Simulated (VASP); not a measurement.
Molecular dynamics of AlGaAs₂ (part 3 of 4)

The same run, continued: AlGaAs₂ (R3m, 4 atoms in the cell); Kohn-Sham DFT of a periodic cell, PBEsol, VASP PAW PBE potentials, recommended, no spin polarisation (VASP 6.6.1); cutoff 520 eV, 4×4×4 k-mesh, fermi-dirac of 0.112 eV. The structure was built on a prototype by a generator; it need not be a known phase. It belongs to a series of runs on one base structure; here: nve at 1300 K.

Geometry of the input (Å; fractional positions):
```
2.0067  1.1586  6.5457
-2.0067  1.1586  6.5457
0.0000  -2.3171  6.5457
Al 1.0003  0.0003  0.0003
Ga 0.4998  0.4998  0.4998
As 0.3747  0.3747  0.3747
As 0.8751  0.8751  0.8751
```

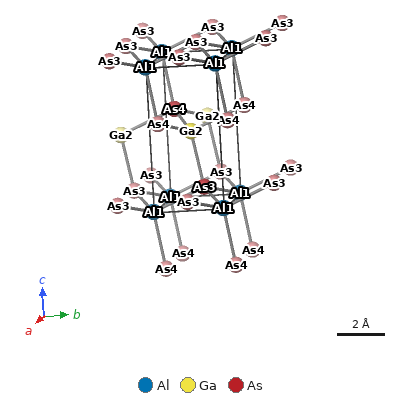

**Figure 1.** The geometry at step 7 of the log (ball-and-stick view of the reduced cell, seen slightly off an axis; neighbours outside the cell are drawn fainter; atoms are numbered from 1 in the order of the input).

Parts of OUTCAR, continued:
```
  ENERGY OF THE ELECTRON-ION-THERMOSTAT SYSTEM (eV)
  ---------------------------------------------------
% ion-electron   TOTEN  =       -18.979882  see above
  kinetic energy EKIN   =         0.491817
  kin. lattice  EKIN_LAT=         0.000000  (temperature 1268.28 K)
  nose potential ES     =         0.000000
  nose kinetic   EPS    =         0.000000
  ---------------------------------------------------
  total energy   ETOTAL =       -18.488065 eV

--------------------------------------- Ionic step        3  -------------------------------------------

 number of electron      26.0000001 magnetization

------------------------ aborting loop because EDIFF is reached ----------------------------------------

  FORCE on cell =-STRESS in cart. coord.  units (eV):
  Direction    XX          YY          ZZ          XY          YZ          ZX
  --------------------------------------------------------------------------------------
  -------------------------------------------------------------------------------------
  Total       -0.1997928      1.3840128     -0.6063024     -0.0959873      0.5710722      0.0580126
  in kB       -3.5057656     24.2852822    -10.6387918     -1.6842890     10.0206069      1.0179480
  external PRESSURE =       3.3802416 kB  Pullay stress =       0.0000000 kB

 VOLUME and BASIS-vectors are now :
 -----------------------------------------------------------------------------
  energy-cutoff  :      520.00
  volume of cell :       91.31
      direct lattice vectors                 reciprocal lattice vectors
     2.006690483  1.158563291  6.545700600     0.249166478  0.143856333  0.050924012
    -2.006690483  1.158563291  6.545700600    -0.249166478  0.143856333  0.050924012
     0.000000000 -2.317126581  6.545700600     0.000000000 -0.287712666  0.050924012

 POSITION                                       TOTAL-FORCE (eV/Angst)
 -----------------------------------------------------------------------------------
     -0.00539     -2.28923      6.57213        -0.046546     -0.387690     -0.302593
      0.01317      0.04260      9.82491        -0.096005     -0.841332     -0.177392
     -0.01094     -0.00708      7.35629         0.057872      0.358974      0.149126
      0.00063     -0.04261     17.17079         0.082708      0.868816      0.329704
 -----------------------------------------------------------------------------------
    total drift:                               -0.001972     -0.001232     -0.001155

  FREE ENERGIE OF THE ION-ELECTRON SYSTEM (eV)
  ---------------------------------------------------
  free  energy   TOTEN  =       -18.9435061230 eV

  energy  without entropy=      -18.9408970018  energy(sigma->0) =      -18.94220156

  ENERGY OF THE ELECTRON-ION-THERMOSTAT SYSTEM (eV)
  ---------------------------------------------------
% ion-electron   TOTEN  =       -18.943506  see above
  kinetic energy EKIN   =         0.455273
  kin. lattice  EKIN_LAT=         0.000000  (temperature 1174.04 K)
  nose potential ES     =         0.000000
  nose kinetic   EPS    =         0.000000
  ---------------------------------------------------
  total energy   ETOTAL =       -18.488233 eV

[... ionic steps 4 to 37 ...]

--------------------------------------- Ionic step       38  -------------------------------------------

 number of electron      26.0000001 magnetization

------------------------ aborting loop because EDIFF is reached ----------------------------------------

  FORCE on cell =-STRESS in cart. coord.  units (eV):
  Direction    XX          YY          ZZ          XY          YZ          ZX
  --------------------------------------------------------------------------------------
  -------------------------------------------------------------------------------------
  Total        1.3074604      1.1713898      0.0768245      0.1249127      0.0302487     -0.3082140
  in kB       22.9420169     20.5543854      1.3480402      2.1918447      0.5307742     -5.4082338
  external PRESSURE =      14.9481475 kB  Pullay stress =       0.0000000 kB

 VOLUME and BASIS-vectors are now :
 -----------------------------------------------------------------------------
  energy-cutoff  :      520.00
  volume of cell :       91.31
      direct lattice vectors                 reciprocal lattice vectors
     2.006690483  1.158563291  6.545700600     0.249166478  0.143856333  0.050924012
    -2.006690483  1.158563291  6.545700600    -0.249166478  0.143856333  0.050924012
     0.000000000 -2.317126581  6.545700600     0.000000000 -0.287712666  0.050924012

 POSITION                                       TOTAL-FORCE (eV/Angst)
 -----------------------------------------------------------------------------------
      1.88407     -1.06769     13.16782        -0.046274     -1.047694     -0.746977
      0.07548     -0.18509      9.75170         0.493237      1.479359      0.286846
     -0.14199     -0.00901      7.34269         0.248356      1.091191      0.301539
      0.11591      0.14853     17.23451        -0.693879     -1.522888      0.157701
 -----------------------------------------------------------------------------------
    total drift:                                0.001441     -0.000033     -0.000890

  FREE ENERGIE OF THE ION-ELECTRON SYSTEM (eV)
  ---------------------------------------------------
  free  energy   TOTEN  =       -18.5450946700 eV

  energy  without entropy=      -18.5316405934  energy(sigma->0) =      -18.53836763

  ENERGY OF THE ELECTRON-ION-THERMOSTAT SYSTEM (eV)
  ---------------------------------------------------
% ion-electron   TOTEN  =       -18.545095  see above
  kinetic energy EKIN   =         0.061034
  kin. lattice  EKIN_LAT=         0.000000  (temperature  157.39 K)
  nose potential ES     =         0.000000
  nose kinetic   EPS    =         0.000000
  ---------------------------------------------------
  total energy   ETOTAL =       -18.484061 eV

--------------------------------------- Ionic step       39  -------------------------------------------

 number of electron      26.0000001 magnetization

------------------------ aborting loop because EDIFF is reached ----------------------------------------

  FORCE on cell =-STRESS in cart. coord.  units (eV):
  Direction    XX          YY          ZZ          XY          YZ          ZX
  --------------------------------------------------------------------------------------
  -------------------------------------------------------------------------------------
  Total        1.1613861      1.2135398      0.0153797      0.0722097      0.0600813     -0.2564097
  in kB       20.3788501     21.2939909      0.2698684      1.2670644      1.0542466     -4.4992220
  external PRESSURE =      13.9809031 kB  Pullay stress =       0.0000000 kB

 VOLUME and BASIS-vectors are now :
 -----------------------------------------------------------------------------
  energy-cutoff  :      520.00
  volume of cell :       91.31
      direct lattice vectors                 reciprocal lattice vectors
     2.006690483  1.158563291  6.545700600     0.249166478  0.143856333  0.050924012
    -2.006690483  1.158563291  6.545700600    -0.249166478  0.143856333  0.050924012
     0.000000000 -2.317126581  6.545700600     0.000000000 -0.287712666  0.050924012

 POSITION                                       TOTAL-FORCE (eV/Angst)
 -----------------------------------------------------------------------------------
      1.88453     -1.06449     13.16853        -0.069430     -1.099103     -0.754377
      0.07870     -0.17692      9.75202         0.429628      1.438907      0.325498
     -0.14433     -0.00924      7.34035         0.271502      1.137347      0.335170
      0.11508      0.14001     17.23630        -0.628250     -1.478358      0.091022
 -----------------------------------------------------------------------------------
    total drift:                                0.003450     -0.001207     -0.002687

  FREE ENERGIE OF THE ION-ELECTRON SYSTEM (eV)
  ---------------------------------------------------
  free  energy   TOTEN  =       -18.5665500918 eV

  energy  without entropy=      -18.5537797907  energy(sigma->0) =      -18.56016494

  ENERGY OF THE ELECTRON-ION-THERMOSTAT SYSTEM (eV)
  ---------------------------------------------------
% ion-electron   TOTEN  =       -18.566550  see above
  kinetic energy EKIN   =         0.082498
  kin. lattice  EKIN_LAT=         0.000000  (temperature  212.74 K)
  nose potential ES     =         0.000000
  nose kinetic   EPS    =         0.000000
  ---------------------------------------------------
  total energy   ETOTAL =       -18.484052 eV

--------------------------------------- Ionic step       40  -------------------------------------------

 number of electron      26.0000001 magnetization

 Free energy of the ion-electron system (eV)
  ---------------------------------------------------
  ext. energy  EPLUGINS =         0.00000000
  ---------------------------------------------------
  free energy    TOTEN  =       -18.59981092 eV

  energy without entropy =      -18.58800239  energy(sigma->0) =      -18.59390666

 E-fermi :   4.5800     XC(G=0):  -9.4467     alpha+bet : -9.9219

 val. band max:        4.4628463826   @ k =   0.0000   0.0000   0.0000
 cond. band min:       4.7155286882   @ k =   0.5000   0.5000   0.0000
 fundamental gap:      0.2526823056
 Fermi energy:         4.5799765531

 k-point     1 :       0.0000    0.0000    0.0000
  band No.  band energies     occupation
      1     -10.8389      2.00000
      2     -10.7953      2.00000
      3     -10.7814      2.00000
      4     -10.7293      2.00000
      5     -10.7141      2.00000
      6      -8.5498      2.00000
      7      -6.9338      2.00000
      8      -2.4415      2.00000
      9       2.4150      2.00000
     10       2.5408      2.00000
     11       3.4767      1.99989
     12       3.6450      1.99953
     13       4.4628      1.47994
     14       4.7945      0.25676
     15       5.4054      0.00126
     16       7.4073      0.00000
     17       7.5507      0.00000
     18       7.7706      0.00000
     19       8.1916      0.00000
     20       9.0098      0.00000
     21      11.1688      0.00000

 k-point     2 :       0.2500   -0.0000    0.0000
  band No.  band energies     occupation
      1     -10.8438      2.00000
      2     -10.8034      2.00000
      3     -10.7638      2.00000
      4     -10.7283      2.00000
      5     -10.7177      2.00000
      6      -7.9899      2.00000
      7      -6.5733      2.00000
      8      -2.1571      2.00000
      9       0.1581      2.00000
     10       0.4553      2.00000
     11       1.9338      2.00000
     12       2.7101      2.00000
     13       3.2705      1.99998
     14       6.0305      0.00000
     15       6.8397      0.00000
     16       7.2872      0.00000
     17       8.9759      0.00000
     18       9.3150      0.00000
     19       9.6329      0.00000
     20       9.9394      0.00000
     21      10.8402      0.00000

 k-point     3 :      -0.0000    0.2500    0.0000
  band No.  band energies     occupation
      1     -10.8449      2.00000
      2     -10.7945      2.00000
      3     -10.7711      2.00000
      4     -10.7304      2.00000
      5     -10.7165      2.00000
      6      -7.9860      2.00000
      7      -6.5818      2.00000
      8      -2.1404      2.00000
      9       0.1621      2.00000
     10       0.3947      2.00000
     11       2.0018      2.00000
     12       2.7114      2.00000
     13       3.2810      1.99998
     14       6.1239      0.00000
     15       6.6423      0.00000
     16       7.3128      0.00000
     17       9.0052      0.00000
     18       9.4013      0.00000
     19       9.4602      0.00000
     20      10.0533      0.00000
     21      10.8429      0.00000

 k-point     4 :       0.0000    0.0000    0.2500
  band No.  band energies     occupation
      1     -10.8455      2.00000
      2     -10.7999      2.00000
      3     -10.7758      2.00000
      4     -10.7350      2.00000
      5     -10.7107      2.00000
      6      -7.9975      2.00000
      7      -6.6331      2.00000
      8      -2.0240      2.00000
      9       0.0126      2.00000
     10       1.1348      2.00000
     11       2.0166      2.00000
     12       2.6035      2.00000
     13       2.7589      2.00000
     14       5.8877      0.00002
     15       6.5541      0.00000
     16       7.5418      0.00000
     17       8.7816      0.00000
     18       9.1074      0.00000
     19       9.4350      0.00000
     20      10.3788      0.00000
     21      10.7314      0.00000

 k-point     5 :       0.5000   -0.0000    0.0000
  band No.  band energies     occupation
      1     -10.8597      2.00000
      2     -10.7987      2.00000
      3     -10.7534      2.00000
      4     -10.7259      2.00000
      5     -10.7164      2.00000
      6      -7.0603      2.00000
      7      -6.3014      2.00000
      8      -2.5321      2.00000
      9      -1.5858      2.00000
     10       0.5315      2.00000
     11       0.9439      2.00000
     12       1.5069      2.00000
     13       2.5765      2.00000
     14       5.5170      0.00046
     15       6.5388      0.00000
     16       7.9572      0.00000
     17       8.8131      0.00000
     18       9.8370      0.00000
     19      10.1257      0.00000
     20      10.6466      0.00000
     21      10.8116      0.00000

 [... the levels of 18 k-points are left out ...]

 k-point    24 :       0.5000    0.2500    0.2500
  band No.  band energies     occupation
      1     -10.8454      2.00000
      2     -10.8013      2.00000
      3     -10.7638      2.00000
      4     -10.7283      2.00000
      5     -10.7178      2.00000
      6      -7.7712      2.00000
      7      -6.9735      2.00000
      8      -1.5465      2.00000
      9      -0.0037      2.00000
     10       0.6105      2.00000
     11       1.8921      2.00000
     12       2.1893      2.00000
     13       3.2754      1.99998
     14       5.7391      0.00006
     15       6.6881      0.00000
     16       7.2729      0.00000
     17       9.1365      0.00000
     18       9.3474      0.00000
     19       9.5895      0.00000
     20      10.3283      0.00000
     21      10.6048      0.00000

 [... further k-points ...]

------------------------ aborting loop because EDIFF is reached ----------------------------------------

  FORCE on cell =-STRESS in cart. coord.  units (eV):
  Direction    XX          YY          ZZ          XY          YZ          ZX
  --------------------------------------------------------------------------------------
  -------------------------------------------------------------------------------------
  Total        1.0160787      1.1655941     -0.0437193      0.0155000      0.0584886     -0.1970700
  in kB       17.8291400     20.4526876     -0.7671431      0.2719785      1.0262991     -3.4579889
  external PRESSURE =      12.5048948 kB  Pullay stress =       0.0000000 kB

 VOLUME and BASIS-vectors are now :
 -----------------------------------------------------------------------------
  energy-cutoff  :      520.00
  volume of cell :       91.31
      direct lattice vectors                 reciprocal lattice vectors
     2.006690483  1.158563291  6.545700600     0.249166478  0.143856333  0.050924012
    -2.006690483  1.158563291  6.545700600    -0.249166478  0.143856333  0.050924012
     0.000000000 -2.317126581  6.545700600     0.000000000 -0.287712666  0.050924012

 POSITION                                       TOTAL-FORCE (eV/Angst)
 -----------------------------------------------------------------------------------
      1.88476     -1.06482     13.16681        -0.091706     -1.085119     -0.730016
      0.08245     -0.16696      9.75275         0.349966      1.388048      0.367808
     -0.14635     -0.00815      7.33840         0.292478      1.117562      0.353622
      0.11353      0.12977     17.23819        -0.546997     -1.422587      0.004980
 -----------------------------------------------------------------------------------
    total drift:                                0.003741     -0.002096     -0.003606

  FREE ENERGIE OF THE ION-ELECTRON SYSTEM (eV)
  ---------------------------------------------------
  free  energy   TOTEN  =       -18.5998109223 eV

  energy  without entropy=      -18.5880023909  energy(sigma->0) =      -18.59390666

  ENERGY OF THE ELECTRON-ION-THERMOSTAT SYSTEM (eV)
  ---------------------------------------------------
% ion-electron   TOTEN  =       -18.599811  see above
  kinetic energy EKIN   =         0.115653
  kin. lattice  EKIN_LAT=         0.000000  (temperature  298.24 K)
  nose potential ES     =         0.000000
  nose kinetic   EPS    =         0.000000
  ---------------------------------------------------
  total energy   ETOTAL =       -18.484158 eV
```

CONTCAR:
```
AlGaAs2
   1.00000000000000
     2.0066904828999999    1.1585632905000001    6.5457005995999999
    -2.0066904828999999    1.1585632905000001    6.5457005995999999
     0.0000000000000000   -2.3171265810000001    6.5457005995999999
  Al              Ga              As
     1     1     2
Direct
    -0.0130542084980707    0.0477061202664370   -0.0231316936554922
     0.4931747683831317    0.4520854461088783    0.5446865860984133
     0.3360621591559279    0.4089935757447771    0.3760465752419079
     0.9247936934336525    0.8682192399068226    0.8405010923081623

 -0.20668049E-04 -0.12744836E-02 -0.13555137E-02
  0.13955185E-02  0.38961167E-02  0.39496316E-03
 -0.56164277E-03  0.79530266E-03 -0.51367828E-03
 -0.72959466E-03 -0.39620908E-02  0.63427167E-03

           1
   3.00000000000000
  0.10000000E+01  0.00000000E+00  0.00000000E+00  0.00000000E+00
  0.98617323E+00  0.46964457E-01  0.97776128E+00
  0.49595970E+00  0.45278408E+00  0.54138404E+00
  0.33590708E+00  0.40967816E+00  0.37528164E+00
  0.92263531E+00  0.86715159E+00  0.84401782E+00
  0.00000000E+00  0.00000000E+00  0.00000000E+00
  0.00000000E+00  0.00000000E+00  0.00000000E+00
  0.00000000E+00  0.00000000E+00  0.00000000E+00
  0.00000000E+00  0.00000000E+00  0.00000000E+00
  0.00000000E+00  0.00000000E+00  0.00000000E+00
  0.00000000E+00  0.00000000E+00  0.00000000E+00
  0.00000000E+00  0.00000000E+00  0.00000000E+00
  0.00000000E+00  0.00000000E+00  0.00000000E+00
```

Trajectory as extended XYZ (Å, eV, eV/Å), 18 of the 40 frames kept, from step=0 to step=39:
```
4
Lattice="2.0067 1.1586 6.5457 -2.0067 1.1586 6.5457 0.0000 -2.3171 6.5457" Properties=species:S:1:pos:R:3:forces:R:3 step=0 energy=-18.99183 temperature=1300.0
Al    0.0000    0.0000    0.0064    0.0000   0.0000  -0.0113
Ga    0.0000    0.0000    9.8152    0.0000  -0.0002   0.0080
As    0.0000    0.0000    7.3586    0.0000   0.0000   0.0181
As    0.0000    0.0000   17.1847    0.0000   0.0000  -0.0142
4
Lattice="2.0067 1.1586 6.5457 -2.0067 1.1586 6.5457 0.0000 -2.3171 6.5457" Properties=species:S:1:pos:R:3:forces:R:3 step=2 energy=-18.94351 temperature=1174.0
Al   -0.0054   -2.2892    6.5721   -0.0465  -0.3877  -0.3026
Ga    0.0132    0.0426    9.8249   -0.0960  -0.8413  -0.1774
As   -0.0109   -0.0071    7.3563    0.0579   0.3590   0.1491
As    0.0006   -0.0426   17.1708    0.0827   0.8688   0.3297
4
Lattice="2.0067 1.1586 6.5457 -2.0067 1.1586 6.5457 0.0000 -2.3171 6.5457" Properties=species:S:1:pos:R:3:forces:R:3 step=5 energy=-18.72220 temperature=608.3
Al   -0.0147   -2.2582    6.5940   -0.0895  -0.8860  -0.6230
Ga    0.0320    0.0971    9.8374   -0.1640  -2.2626  -0.5862
As   -0.0268   -0.0141    7.3543    0.1214   0.8138   0.3195
As    0.0023   -0.0975   17.1533    0.1313   2.3444   0.8932
4
Lattice="2.0067 1.1586 6.5457 -2.0067 1.1586 6.5457 0.0000 -2.3171 6.5457" Properties=species:S:1:pos:R:3:forces:R:3 step=7 energy=-18.57173 temperature=224.5
Al   -0.0223   -2.2508    6.5991   -0.1006  -1.0078  -0.7033
Ga    0.0435    0.1204    9.8424   -0.1835  -3.0229  -0.8370
As   -0.0367   -0.0144    7.3547    0.1475   0.9173   0.3660
As    0.0042   -0.1215   17.1464    0.1327   3.1202   1.1783
4
Lattice="2.0067 1.1586 6.5457 -2.0067 1.1586 6.5457 0.0000 -2.3171 6.5457" Properties=species:S:1:pos:R:3:forces:R:3 step=9 energy=-18.52048 temperature=93.6
Al   -0.0312   -2.2562    6.5952   -0.1003  -0.8995  -0.6618
Ga    0.0542    0.1288    9.8433   -0.2051  -3.3221  -0.9394
As   -0.0459   -0.0105    7.3568    0.1616   0.8039   0.3351
As    0.0067   -0.1312   17.1449    0.1378   3.4210   1.2687
4
Lattice="2.0067 1.1586 6.5457 -2.0067 1.1586 6.5457 0.0000 -2.3171 6.5457" Properties=species:S:1:pos:R:3:forces:R:3 step=11 energy=-18.59766 temperature=289.9
Al    1.9654   -1.1145   13.1287   -0.0882  -0.6018  -0.5077
Ga    0.0638    0.1208    9.8395   -0.2486  -3.0322  -0.8313
As   -0.0544   -0.0030    7.3604    0.1619   0.5145   0.2325
As    0.0098   -0.1253   17.1493    0.1684   3.1262   1.1092
```

Time and hardware: the PBEsol dynamics run behind this (4 atoms in its input) took 30 min of wall time on one MPI rank of AMD EPYC 9R45 (Zen 5). The command was `mpirun -np 1 vasp_std > vasp.out`. The host was shared with other jobs.
